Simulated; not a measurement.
## Two runs on AgF

System: AgF (I-4m2, 2 atoms in the cell).
Method of the first run: DFT, r2SCAN, plane waves, PAW, no spin polarisation.

The structure was built on a prototype by a generator. The geometry comes from this level: r2SCAN (a point of a series of strains). Text and figures count atoms from 1; the logs count them from 0 in places.

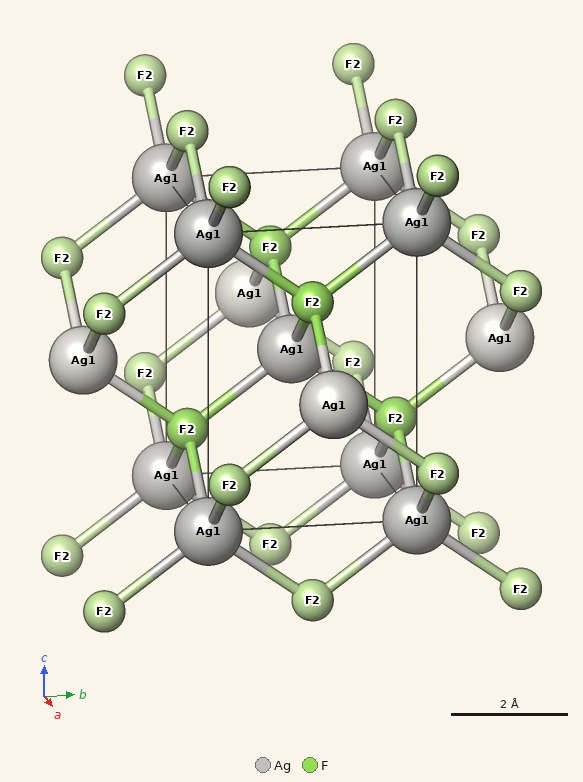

**Figure 1.** The input geometry (ball-and-stick view of the cell 2 times as large as that of the calculation, set on its symmetry axes, seen slightly off an axis; neighbours outside the cell are drawn fainter; atoms are numbered from 1 in the order of the input). Near neighbours in the crystal (not all of them lie inside the picture): Ag has 4 F at 2.27 Å; F has 4 Ag at 2.27 Å.

### Input file, the first run
```yaml
crystal:
  lattice:
    - [0.0, 2.600641483, 2.6741814736]
    - [2.600641483, 0.0, 2.6741814736]
    - [2.600641483, 2.600641483, 0.0]
  atoms:
    - { symbol: Ag, position: [0.0, 0.0, 0.0] }
    - { symbol: F, position: [0.25, 0.25, 0.25] }
kpoints:
  mp_grid: { grid: [8, 8, 8] }
  band_path:
    path:
      - [0.0, 0.0, 0.0]
      - [-0.5, -0.5, 0.0]
      - [-0.375, -0.375, 0.25]
      - [-0.375, 0.0, 0.375]
      - [0.0, 0.0, 0.5]
      - [-0.5, -0.25, 0.25]
    npoints: 1
hamiltonian:
  xc: r2scan
scf:
  occupations: { method: fermi_dirac, width: 0.02 }
  n_extra_bands: 4
output:
  forces: true
  stress: true
  eigenvalues: true
```

Hardware: 4 threads of an Arm (aarch64) CPU, shared host.

### Output, shortened to warnings, some set-up lines, iterations and results (the first run)
```
Basis set: ecut = 500 eV, 909 PW (Γ), exchange–correlation on 120×120×108 points (64 copies of the dense FFT grid, shifted against one another)
Symmetry: 8 space group operations
k-points: 59 of 512 (time reversal used)
Initial density: superposition of atomic densities (neutral atoms: chi_scale 0, normalization atom), corrected by the library's trained network
[...]
SCF iter   1: F=—  HF=-8412.781938 eV  |F-HF|=—  |Δ(HF+E_count)|=         —  Δρ=1.24e-2  dr2=4.98e-2  dr2_τ=3.30e-2  ethr=1.77e-3  ⟨swp⟩=5.2  Hψ=4609  notcnv=0
SCF iter   2: F=—  HF=-8412.788357 eV  |F-HF|=—  |Δ(HF+E_count)|=   6.42e-3  Δρ=7.37e-3  dr2=6.86e-3  dr2_τ=2.05e-3  ethr=1.91e-4  ⟨swp⟩=2.2  Hψ=2253  notcnv=0
SCF iter   3: F=—  HF=-8412.787105 eV  |F-HF|=—  |Δ(HF+E_count)|=   1.25e-3  Δρ=2.59e-3  dr2=1.01e-3  dr2_τ=1.92e-4  ethr=2.64e-5  ⟨swp⟩=2.0  Hψ=1769  notcnv=0
SCF iter   4: F=—  HF=-8412.787148 eV  |F-HF|=—  |Δ(HF+E_count)|=   4.33e-5  Δρ=1.42e-3  dr2=4.81e-4  dr2_τ=4.64e-5  ethr=3.89e-6  ⟨swp⟩=2.1  Hψ=1690  notcnv=0
SCF iter   5: F=—  HF=-8412.787025 eV  |F-HF|=—  |Δ(HF+E_count)|=   1.23e-4  Δρ=2.31e-4  dr2=1.29e-5  dr2_τ=1.66e-6  ethr=1.85e-6  ⟨swp⟩=2.1  Hψ=1338  notcnv=0
SCF iter   6: F=—  HF=-8412.787028 eV  |F-HF|=—  |Δ(HF+E_count)|=   2.83e-6  Δρ=5.87e-5  dr2=8.49e-7  dr2_τ=9.93e-8  ethr=4.97e-8  ⟨swp⟩=2.1  Hψ=1418  notcnv=0
SCF iter   7: F=—  HF=-8412.787028 eV  |F-HF|=—  |Δ(HF+E_count)|=   4.01e-8  Δρ=2.05e-5  dr2=1.24e-7  dr2_τ=6.31e-9  ethr=3.85e-10  ⟨swp⟩=5.0  Hψ=4235  notcnv=0
SCF iter   8: F=-8412.787028 eV  HF=-8412.787028 eV  |F-HF|=1.51e-9  |Δ(HF+E_count)|=   2.27e-8  Δρ=2.85e-6  dr2=2.17e-9  dr2_τ=1.96e-10  ethr=3.85e-10  ⟨swp⟩=4.1  Hψ=3159  …
SCF 1 converged in 8 iterations: F = -8412.787028 eV  dr2 = 2.17e-9
NSCF: frozen V_eff on 6 k-points
SCF converged after 8 iterations
Free energy (F): -8412.787028 eV
Harris-Foulkes:  -8412.787028 eV  (|F-HF|=1.51e-9)
Internal energy: -8412.787019 eV  (E = F + TS)
E sigma→0 (E₀):  -8412.787023 eV
Entropy (-TS):   -0.000009 eV (-0.004 meV/atom)
Fermi energy:    6.480830 eV
--- Per-component energies (eV) ---
  E_band       = -427.289317
  E_kinetic    = 737.135963
  E_local      = -3633.985703  (includes V_loc(G=0)·N_el)
  E_nonlocal   = 159.514578
  E_hartree    = 1580.508358
  E_xc         = -255.093240
  E_vxc        = -375.157578  (∫ρ·V_xc dr)
  E_paw        = -4129.549321  (= ΣΔE_a)
  E_vpaw       = -502.920712  (= ΣTr[D̂ρ^β])
  E_aug_tail   = 0.001118  (compensation charges beyond the density's cutoff)
  E_vtau       = 27.107884  (kinetic-family band-sum trace: ∫τ·v_τ [+ j·A + Jᵃ·Aᵃ] dr)
  E_ewald      = -2870.778069
  E_core_change = -0.540702  (= ΣΔE_core)
  E_smearing   = -0.000009  (= −TS)
  E_closure    = 0.000000  (closes the sum)
  Σ components = -8412.787028   (vs F -8412.787028, Δ=0.00e0)
--- Forces (eV/Å), atoms counted from 1 ---
  atom   1  Ag    -0.00000000     0.00000000     0.00000000
  atom   2  F      0.00000000     0.00000000     0.00000000
  max |Σ_I F_I| component: 6.94e-17 eV/Å
--- Stress (GPa, compression-positive) ---
        3.046550       0.000000       0.000000
        0.000000       3.046550       0.000000
        0.000000       0.000000       3.441093
  P = ⅓ Tr σ = 3.1781 GPa (31.781 kbar)
```

The input of the second run differs as follows (lines with − go, lines with + come):
```diff
-  xc: r2scan
+  xc: pbe
```

Predict how the results change.

The total energies belong to different methods, so their difference says nothing on which is more stable or more accurate. The gap of 0.22 eV on the mesh closes. The pressure goes from 3.18 to 6.32 GPa. The functional changes from r2SCAN to PBE. The SCF takes 6 iterations against 8. The default cutoff goes from 500 to 420 eV with the change. The plane waves at Γ go from 909 to 717.

### Output, shortened to warnings, some set-up lines, iterations and results (the second run)
```
Basis set: ecut = 420 eV, 717 PW (Γ), exchange–correlation on 50×50×50 points (8 copies of the dense FFT grid, shifted against one another)
Symmetry: 8 space group operations
k-points: 59 of 512 (time reversal used)
Initial density: superposition of atomic densities (neutral atoms: chi_scale 0, normalization atom), corrected by the library's trained network
[...]
SCF iter   1: F=—  HF=-8397.798396 eV  |F-HF|=—  |Δ(HF+E_count)|=         —  Δρ=1.95e-3  dr2=1.39e-3  ethr=1.77e-3  ⟨swp⟩=5.2  Hψ=4583  notcnv=0
SCF iter   2: F=—  HF=-8397.799065 eV  |F-HF|=—  |Δ(HF+E_count)|=   6.69e-4  Δρ=1.12e-3  dr2=2.44e-4  ethr=5.33e-6  ⟨swp⟩=2.9  Hψ=2437  notcnv=0
SCF iter   3: F=—  HF=-8397.799067 eV  |F-HF|=—  |Δ(HF+E_count)|=   2.03e-6  Δρ=3.12e-4  dr2=1.67e-5  ethr=9.37e-7  ⟨swp⟩=2.3  Hψ=1601  notcnv=0
SCF iter   4: F=—  HF=-8397.798929 eV  |F-HF|=—  |Δ(HF+E_count)|=   1.39e-4  Δρ=1.46e-4  dr2=5.49e-6  ethr=6.44e-8  ⟨swp⟩=2.0  Hψ=1766  notcnv=0
SCF iter   5: F=—  HF=-8397.798928 eV  |F-HF|=—  |Δ(HF+E_count)|=   3.74e-7  Δρ=2.55e-5  dr2=1.25e-7  ethr=2.11e-8  ⟨swp⟩=2.5  Hψ=1543  notcnv=0
SCF iter   6: F=-8397.798928 eV  HF=-8397.798928 eV  |F-HF|=1.17e-8  |Δ(HF+E_count)|=   2.08e-7  Δρ=1.04e-5  dr2=2.02e-8  ethr=3.85e-10  ⟨swp⟩=5.0  Hψ=4147  notcnv=0
SCF 1 converged in 6 iterations: F = -8397.798928 eV  dr2 = 2.02e-8
NSCF: frozen V_eff on 6 k-points
SCF converged after 6 iterations
Free energy (F): -8397.798928 eV
Harris-Foulkes:  -8397.798928 eV  (|F-HF|=1.17e-8)
Internal energy: -8397.798625 eV  (E = F + TS)
E sigma→0 (E₀):  -8397.798777 eV
Entropy (-TS):   -0.000303 eV (-0.152 meV/atom)
Fermi energy:    6.766981 eV
--- Per-component energies (eV) ---
  E_band       = -400.396235
  E_kinetic    = 735.242021
  E_local      = -3627.133794  (includes V_loc(G=0)·N_el)
  E_nonlocal   = 158.444545
  E_hartree    = 1575.172881
  E_xc         = -262.357167
  E_vxc        = -333.928918  (∫ρ·V_xc dr)
  E_paw        = -4106.391466  (= ΣΔE_a)
  E_vpaw       = -483.369515  (= ΣTr[D̂ρ^β])
  E_aug_tail   = 0.002422  (compensation charges beyond the density's cutoff)
  E_ewald      = -2870.778069
  E_smearing   = -0.000303  (= −TS)
  E_closure    = 0.000000  (closes the sum)
  Σ components = -8397.798928   (vs F -8397.798928, Δ=0.00e0)
--- Forces (eV/Å), atoms counted from 1 ---
  atom   1  Ag    -0.00000000     0.00000000     0.00000000
  atom   2  F      0.00000000     0.00000000    -0.00000000
  max |Σ_I F_I| component: 6.94e-17 eV/Å
--- Stress (GPa, compression-positive) ---
        6.171029      -0.000000      -0.000000
       -0.000000       6.171029       0.000000
        0.000000       0.000000       6.615107
  P = ⅓ Tr σ = 6.3191 GPa (63.191 kbar)
```

### The two runs side by side

| quantity | the first run | the second run |
| --- | --- | --- |
| outcome | converged | converged |
| free energy per atom (eV) | −4206.3935 | −4198.8995 |
| gap on the mesh (eV) | 0.22 | 0.00 |
| pressure (GPa) | 3.18 | 6.32 |
| largest force (eV/Å) | 0.000 | 0.000 |
| SCF iterations | 8 | 6 |
| irreducible k-points | 59 | 59 |
| plane waves at Γ | 909 | 717 |
| wall time (shared host) | 3.6 s | 1.3 s |

For the second run: The cell is under a pressure of 6.3 GPa at this level, so it is not at its volume of zero pressure.
